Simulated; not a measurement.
Geometry relaxation, with input and output: LiBr

LiBr (2 atoms in the cell), computed with DFT, PBE, all-electron LAPW, scalar-relativistic, no spin polarisation.

It belongs to a series of runs on one base structure; here: rocksalt relaxed under pressure, LAPW. Figures and captions count atoms from 1; the log counts them from 0 in places.

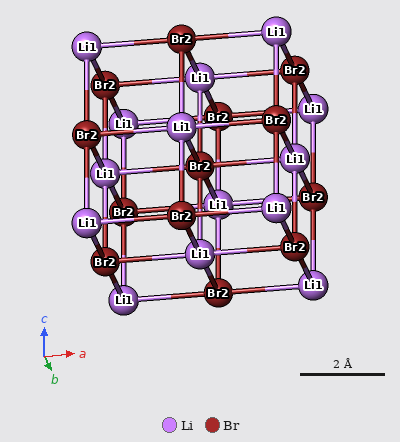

Fig. 1: The starting structure (ball-and-stick view of the cell 4 times as large as that of the calculation, set on its symmetry axes, seen at an oblique angle; atoms are numbered from 1 in the order of the input). An atom can appear more than once, as a periodic image.

**Input file**
```yaml
crystal:
  lattice:
    - [0.0, 2.3099809074, 2.3099809074]
    - [2.3099809074, 0.0, 2.3099809074]
    - [2.3099809074, 2.3099809074, 0.0]
  atoms:
    - { symbol: Li, position: [0.0, 0.0, 0.0] }
    - { symbol: Br, position: [0.5, 0.5, 0.5] }
kpoints:
  mp_grid: { grid: [16, 16, 16] }
scf:
  occupations: { method: fermi_dirac, width: 0.08 }
hamiltonian:
  xc: pbe
  pseudopotentials: { kind: all_electron, lapw: { basis_error: 0.0005 } }
output:
  forces: true
  stress: true
  eigenvalues: true
relax:
  f_tol: 0.005
  max_steps: 12
  cell: { p_target: 43.0, stress_tol: 0.03 }
```

Run as:
```bash
dft run input.yaml --threads 1 --pin off --max-ram 3584MiB --backend cpu --events-out ev --progress --plain --runs-dir out
```

**The program's output**
```
The last accepted step is kept in [file] (removed where the run ends without a failure and the disk answers)
LAPW: plane waves up to 8.415 Å⁻¹, error target 5.0e-4 eV per atom; small_component_spin mean_spin; Li in spheres of 0.952 Å, 3 of its electrons in bands, Dirac shells []; Br in spheres of 1.289 Å, 25 of its electrons in bands, Dirac shells [] (how accurate: hamiltonian.pseudopotentials.lapw.basis_error, Limitations)
Engine: dft, aarch64-unknown-linux-gnu
Pseudopotentials: kind: all_electron
Pseudopotential: Li, LAPW, valence charge 3, lapw/all_electron/scalar/gaussian/Li, Koelling and Harmon's equation, gaussian nucleus
Pseudopotential: Br, LAPW, valence charge 25, lapw/all_electron/scalar/gaussian/Br, Koelling and Harmon's equation, gaussian nucleus
Functional definition: PBE
  parameter kappa = 0.804
  parameter beta = 0.06672455060314922
  exchange = pbe_x(kappa = kappa, mu = beta*pi^2/3)
  correlation = pbe_c(beta = beta)
Crystal: 2 atoms, lattice volume = 24.652 Å³
Basis set: ecut = 269.7901252933194 eV, 259 PW (Γ), exchange–correlation at level 2
Bands: 18, of which v1, the nominal top of the filled ones, is band 14 counted from 1 (13 counted from 0)
Symmetry: 48 space group operations
Space group: Fm-3m (ITA 225), of the structure as read, at distance tolerance 2.9e-5 Å
k-points: 145 of 4096
Non-local potential: Li, projectors of the file, none
Non-local potential: Br, projectors of the file, none
Initial density: superposition of atomic densities (chi_scale 0.1, normalization cell, long waves kept (reshape's long-wave potential 0.00 eV rms))
Initial wavefunctions: plane waves of lowest kinetic energy (no species holds an atomic orbital)
Functional: x = pbe(κ = 0.804, μ = 0.2195149727645171), c = pbe(β = 0.06672455060314922)
iter 1 solved again at ethr=3.23e-4 eV; its pass at ethr=1.00e-1 eV (dr2=9.05e-2 eV) is discarded
SCF iter   1: F=—  HF=-71131.509266 eV  |F-HF|=—  |Δ(HF+E_count)|=         —  Δρ=1.84e-2  dr2=9.06e-2  ethr=3.23e-4  ⟨swp⟩=2.7  Hψ=17342  notcnv=0
preconditioner: auto → none  [insulator: Δε(μ)=5.607 eV  Ē_g=15.900 eV  σ=0.080 eV  W_gap=1.00  n_scr=14 (ndim 8)  ℏωp=21.2 eV  f_vac=0.000  D(μ)=0.00/eV (n_scr^D=0)  ε∞_Penn≈2.8]
SCF iter   2: F=—  HF=-71131.491921 eV  |F-HF|=—  |Δ(HF+E_count)|=   1.73e-2  Δρ=7.31e-3  dr2=1.31e-2  ethr=3.23e-4  ⟨swp⟩=2.0  Hψ=7303  notcnv=0
iter 3 solved again at ethr=2.31e-6 eV; its pass at ethr=4.69e-5 eV (dr2=6.46e-4 eV) is discarded
SCF iter   3: F=—  HF=-71131.495072 eV  |F-HF|=—  |Δ(HF+E_count)|=   3.15e-3  Δρ=1.65e-3  dr2=6.47e-4  ethr=2.31e-6  ⟨swp⟩=2.0  Hψ=12951  notcnv=0
SCF iter   4: F=—  HF=-71131.495385 eV  |F-HF|=—  |Δ(HF+E_count)|=         —  Δρ=2.57e-4  dr2=1.32e-5  ethr=2.31e-6  ⟨swp⟩=2.2  Hψ=7278  notcnv=0
the basis was enlarged: its passes take 86.4 KiB over the memory plan, 1 of 1 planned eigensolver slots
SCF iter   5: F=—  HF=-71131.495390 eV  |F-HF|=—  |Δ(HF+E_count)|=   4.73e-6  Δρ=3.22e-5  dr2=1.52e-7  ethr=4.71e-8  ⟨swp⟩=3.0  Hψ=7635  notcnv=0
SCF iter   6: F=-71131.495391 eV  HF=-71131.495391 eV  |F-HF|=4.32e-9  |Δ(HF+E_count)|=   7.43e-7  Δρ=3.04e-6  dr2=7.78e-10  ethr=5.44e-10  ⟨swp⟩=3.0  Hψ=7823  notcnv=0
SCF 1 converged in 6 iterations: F = -71131.495391 eV  dr2 = 7.78e-10
relax step   1: F+E_penalty+E_count = -71131.49539077 eV  Δ(F+E_penalty+E_count) = +0.000e0 eV  max|allowed force component| = 2.671e-31 eV/Å  Δτ_max = 0.0000 Å  P = +42.876 GPa  Ω = 24.652 Å³  (6 SCF iters, accepted)
Crystal: 2 atoms, lattice volume = 24.631 Å³
Basis set: ecut = 269.9445063382787 eV, 259 PW (Γ), exchange–correlation at level 2
Initial density: handed on by an earlier stage of this run
Initial wavefunctions: those handed on with the density
iter 1 solved again at ethr=3.62e-11 eV; its pass at ethr=1.00e-1 eV (dr2=1.01e-8 eV) is discarded
SCF iter   1: F=—  HF=-71131.489724 eV  |F-HF|=—  |Δ(HF+E_count)|=         —  Δρ=6.09e-6  dr2=6.13e-9  ethr=3.62e-11  ⟨swp⟩=6.0  Hψ=15192  notcnv=0
preconditioner: auto → none  [insulator: Δε(μ)=5.491 eV  Ē_g=15.801 eV  σ=0.080 eV  W_gap=1.00  n_scr=14 (ndim 8)  ℏωp=21.2 eV  f_vac=0.000  D(μ)=0.00/eV (n_scr^D=0)  ε∞_Penn≈2.8]
SCF iter   2: F=-71131.489722 eV  HF=-71131.489722 eV  |F-HF|=4.03e-9  |Δ(HF+E_count)|=   1.70e-6  Δρ=3.29e-6  dr2=1.81e-9  ethr=2.19e-11  ⟨swp⟩=3.0  Hψ=7853  notcnv=0
SCF 2 converged in 2 iterations: F = -71131.489722 eV  dr2 = 1.81e-9
relax step   2: F+E_penalty+E_count = -71131.48972240 eV  Δ(F+E_penalty+E_count) = +5.668e-3 eV  max|allowed force component| = 3.821e-31 eV/Å  Δτ_max = 0.0000 Å  P = +43.025 GPa  Ω = 24.631 Å³  (2 SCF iters, accepted)
iter 1 solved again at ethr=6.47e-12 eV; its pass at ethr=1.00e-1 eV (dr2=1.81e-9 eV) is discarded
SCF iter   1: F=—  HF=-71131.489724 eV  |F-HF|=—  |Δ(HF+E_count)|=         —  Δρ=3.30e-6  dr2=1.82e-9  ethr=6.47e-12  ⟨swp⟩=3.1  Hψ=13490  notcnv=0
SCF iter   2: F=-71131.489722 eV  HF=-71131.489722 eV  |F-HF|=1.21e-9  |Δ(HF+E_count)|=   1.71e-6  Δρ=1.78e-6  dr2=5.29e-10  ethr=6.47e-12  ⟨swp⟩=3.0  Hψ=7975  notcnv=0
SCF 3 converged in 2 iterations: F = -71131.489722 eV  dr2 = 5.29e-10
relax step   3: F+E_penalty+E_count = -71131.48972239 eV  Δ(F+E_penalty+E_count) = +1.414e-8 eV  max|allowed force component| = 2.958e-31 eV/Å  Δτ_max = 0.0000 Å  P = +43.025 GPa  Ω = 24.631 Å³  stress off target by 2.48e-2 GPa  SCF on the basis re-selected at this cell (its energy is not comparable with the rows above)  (2 SCF iters)
```

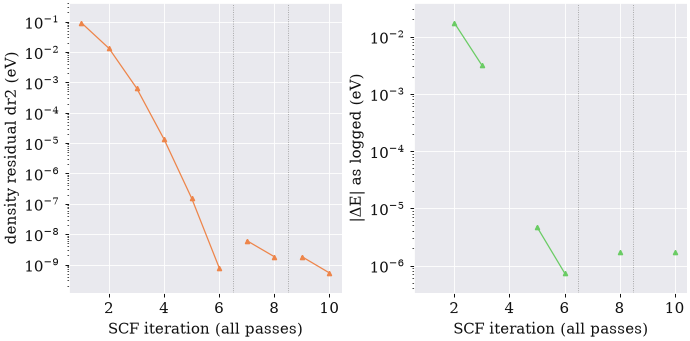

Fig. 2: Convergence of the self-consistent field: density residual dr2 and size of the energy change against the SCF iteration. The dotted lines part the SCF passes of the relaxation: geometry steps, rejected trials and re-solves on a re-selected basis. The passes take 6, 2 and 2 iterations.

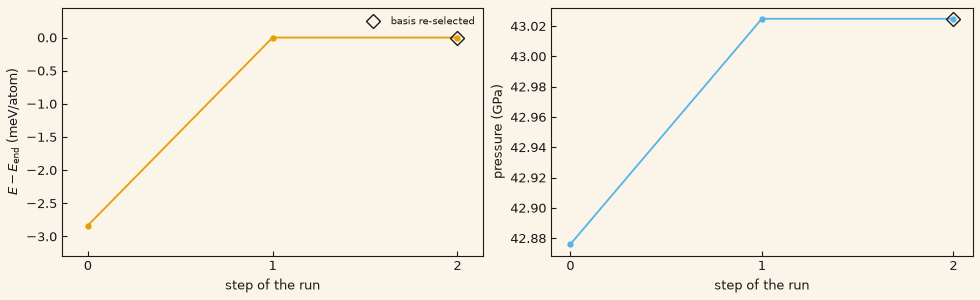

Fig. 3: Progress of the relaxation, step by step (the first geometry is step 0 here and step 1 in the log). The energy rises by 2.8 meV per atom in 1 geometry step. All forces vanish by symmetry, so only the cell relaxes. The pressure goes from 42.88 to 43.02 GPa. No atom moves by more than 0.005 Å relative to the cell. The volume changes by −0.1 %, with a = b = c 4.620 → 4.619 Å (0.0 %). The space group stays Fm-3m (No. 225). A last SCF at the same geometry on a re-selected plane-wave basis shifts the energy by next to nothing (0.0 meV per atom).

```
basis re-selected at this cell: Δ(F+E_penalty+E_count) = +1.414e-8 eV, ΔP = -0.000 GPa vs the last step (what re-selecting the basis moved, after the strain that the cell walked since its last selection, with what the two solves' SCF thresholds leave and, on support functions, any second-order correction that the steps lacked; it is no measure of the basis error at this ecutwfc). This SCF's stress stands 2.48e-2 GPa from its target on what of the cell is left free (relax.cell.stress_tol is 3.00e-2 GPa) and its largest allowed force component is 2.96e-31 eV/Å (relax.f_tol is 5.00e-3 eV/Å): within both
SCF converged after 2 iterations
Free energy (F): -71131.489722 eV
Harris-Foulkes:  -71131.489722 eV  (|F-HF|=1.21e-9)
Internal energy: -71131.489722 eV  (E = F + TS)
E sigma→0 (E₀):  -71131.489722 eV
Fermi energy:    13.688467 eV
--- Per-component energies (eV) ---
  E_band       = -1893.084318
  E_kinetic    = 72931.132433
  E_xc         = -2567.740196
  E_electrostatic = -141494.881960  (all electrons and nuclei)
  E_smearing   = -0.000000  (= −TS)
  E_closure    = 0.000000  (closes the sum)
  E_atoms      = -71126.312548  (free atoms, spherical and without spin; not in F)
  Σ components = -71131.489722   (vs F -71131.489722, Δ=0.00e0)
  Basis errors (estimates in eV, not in F): energy 2.1e-4 per atom: plane waves 1.9e-4 (9.8e-5 summed), levels above the bands 6.8e-48, relativity 6.1e-8, radial functions 2.1e-5, core shells 2.5e-14; eigenvalues (radial functions only) 1.2e-6; not estimated: angular momenta, meshes, grids; target (lapw.basis_error) 5.0e-4; muffin-tin radii Li 0.951 Å, Br 1.289 Å
--- Forces (eV/Å), atoms counted from 1 ---
  atom   1  Li     0.00000000    -0.00000000    -0.00000000
  atom   2  Br     0.00000000    -0.00000000    -0.00000000
  max |Σ_I F_I| component: 7.23e-31 eV/Å
--- Stress (GPa, compression-positive) ---
       43.024829      -0.000000      -0.000000
       -0.000000      43.024829      -0.000000
       -0.000000      -0.000000      43.024829
  P = ⅓ Tr σ = 43.0248 GPa (430.248 kbar)
--- Band table (eV; the first three rows and the last of 145) ---
  k-point 0: bands = ["-220.3015", "-155.7208", "-155.7208", "-155.7208", "-49.0381", "-49.0381", "-49.0323", "-49.0323", "-49.0323", "-33.6666", "-5.4354", "10.8159", "10.8159", "10.8159", "19.3963", "21.3396", "21.3396", "21.3396"]
  k-point 1: bands = ["-220.3015", "-155.7208", "-155.7208", "-155.7208", "-49.0381", "-49.0381", "-49.0323", "-49.0323", "-49.0323", "-33.6660", "-5.3922", "10.4946", "10.7862", "10.7862", "19.5173", "21.1235", "21.4347", "21.4347"]
  k-point 2: bands = ["-220.3015", "-155.7208", "-155.7208", "-155.7208", "-49.0381", "-49.0381", "-49.0323", "-49.0322", "-49.0322", "-33.6642", "-5.2655", "9.6709", "10.7049", "10.7049", "19.3006", "21.3410", "21.4955", "21.4955"]
  k-point 144: bands = ["-220.3015", "-155.7208", "-155.7208", "-155.7208", "-49.0386", "-49.0376", "-49.0316", "-49.0316", "-49.0303", "-33.6447", "-3.2112", "5.8818", "5.8818", "8.2843", "20.1816", "20.7477", "21.4843", "21.4843"]
--- Relaxed structure (2 steps of the walk, 2 accepted, 1 SCFs on fresh bases) ---
  F+E_penalty+E_count = -71131.48972239 eV   max|allowed force component| = 2.958e-31 eV/Å   (the final SCF, on the basis selected at the relaxed cell)
  cell:  # Å, volume = 24.6310 Å³
    - [-5.09537203289559e-35, 2.309320274825873, 2.309320274825873]
    - [2.309320274825873, -3.821529024671693e-35, 2.309320274825873]
    - [2.309320274825873, 2.309320274825873, -8.916901057567283e-35]
  atoms:
    - { symbol: Li, position: [-5.08876219304066e-38, 6.445765444518169e-38, 2.069429958503201e-37] }
    - { symbol: Br, position: [0.5, 0.5, 0.5] }
```

**Trajectory as extended XYZ (Å, eV, eV/Å), 3 frames, from step=1 to step=3**
```
2
Lattice="0.0000 2.3100 2.3100 2.3100 0.0000 2.3100 2.3100 2.3100 0.0000" Properties=species:S:1:pos:R:3:forces:R:3 step=1 energy=-71131.49539 pressure_GPa=42.88
Li    0.0000    0.0000    0.0000    0.0000   0.0000   0.0000
Br    2.3100    2.3100    2.3100    0.0000   0.0000   0.0000
2
Lattice="0.0000 2.3093 2.3093 2.3093 0.0000 2.3093 2.3093 2.3093 0.0000" Properties=species:S:1:pos:R:3:forces:R:3 step=2 energy=-71131.48972 pressure_GPa=43.02
Li    0.0000    0.0000    0.0000    0.0000   0.0000   0.0000
Br    2.3093    2.3093    2.3093    0.0000   0.0000   0.0000
2
Lattice="0.0000 2.3093 2.3093 2.3093 0.0000 2.3093 2.3093 2.3093 0.0000" Properties=species:S:1:pos:R:3:forces:R:3 step=3 energy=-71131.48972 pressure_GPa=43.02
Li    0.0000    0.0000    0.0000    0.0000   0.0000   0.0000
Br    2.3093    2.3093    2.3093    0.0000   0.0000   0.0000
```

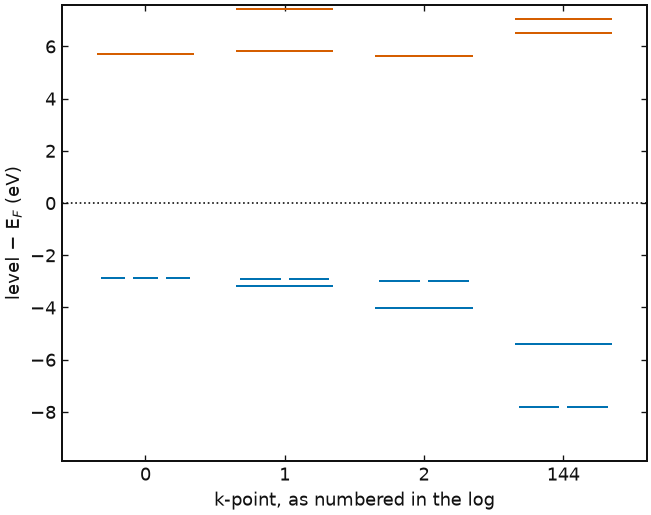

Fig. 4: Kohn–Sham levels near the Fermi level (dotted) at the few k-points that the log prints; levels within 0.02 eV of each other stand side by side. Among these points the highest filled and lowest empty levels are 8.48 eV apart; the gap on the full mesh, 5.49 eV, has an edge at a point that isn't printed.

**Key numbers**

```csv
quantity,value
outcome,converged
space group (tolerance 0.01 Å),Fm-3m (225)
electrons in bands (core shells apart),28
free energy,−71131.4897 eV
Fermi energy,13.688 eV
gap on the k-point mesh,5.49 eV
pressure,43.02 GPa
final volume,24.63 Å³
largest force (length of the vector) at the end,under 0.001 eV/Å
final cell,"a = 3.266 Å, b = 3.266 Å, c = 3.266 Å, α = 60.00°, β = 60.00°, γ = 60.00°"
hardware,"1 thread of Arm Neoverse V1, 24 GiB of memory available, shared host"
wall time,33 s
peak memory,0.44 GiB
```

The cell was relaxed to the target pressure of the input; what is minimised is then the enthalpy E + pV.
